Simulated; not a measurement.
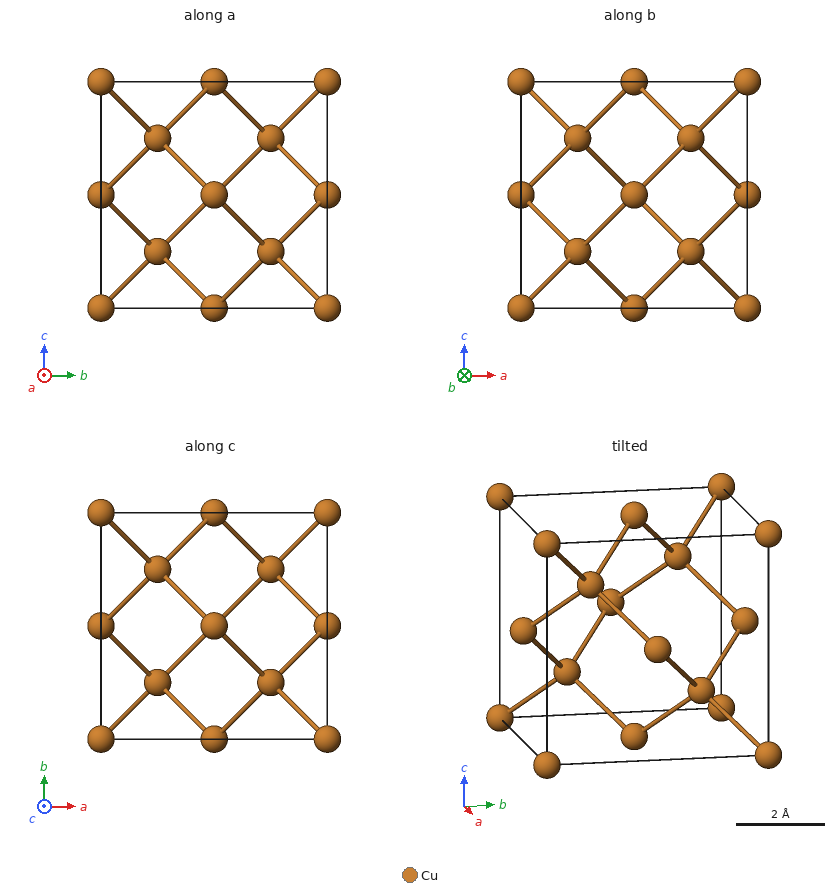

A ball-and-stick rendering, viewed along the a axis, along the b axis, along the c axis and slightly off an axis. The lines enclose the conventional unit cell; boundary atoms appear with their images.

Lattice parameters: a = 5.204 Å, b = 5.204 Å, c = 5.204 Å, α = 90.00°, β = 90.00°, γ = 90.00°. Put a along x and b in the xy plane.

### Set out the cell and atoms as a POSCAR file.

```
Cu
1.0
     5.204    0.000    0.000
     0.000    5.204    0.000
     0.000    0.000    5.204
Cu
8
Direct
  0.7500 0.7500 0.2500
  0.0000 0.5000 0.5000
  0.7500 0.2500 0.7500
  0.0000 0.0000 0.0000
  0.2500 0.7500 0.7500
  0.5000 0.5000 0.0000
  0.2500 0.2500 0.2500
  0.5000 0.0000 0.5000
```

Starting structure: a structure type filled with this element by a generator (whether the element takes this form wasn't checked). Earlier steps of the study may have refined or changed the cell and positions. It went into a calculation with the program.

At this level of theory the cell isn't at rest (compressed, at 6 GPa), so its distances can differ from those at equilibrium, the more so the softer the solid.

Time and hardware: the PBE equation of state behind this (2 atoms in its input) took 5.2 s on one thread (processor not recorded). The program was a development build.
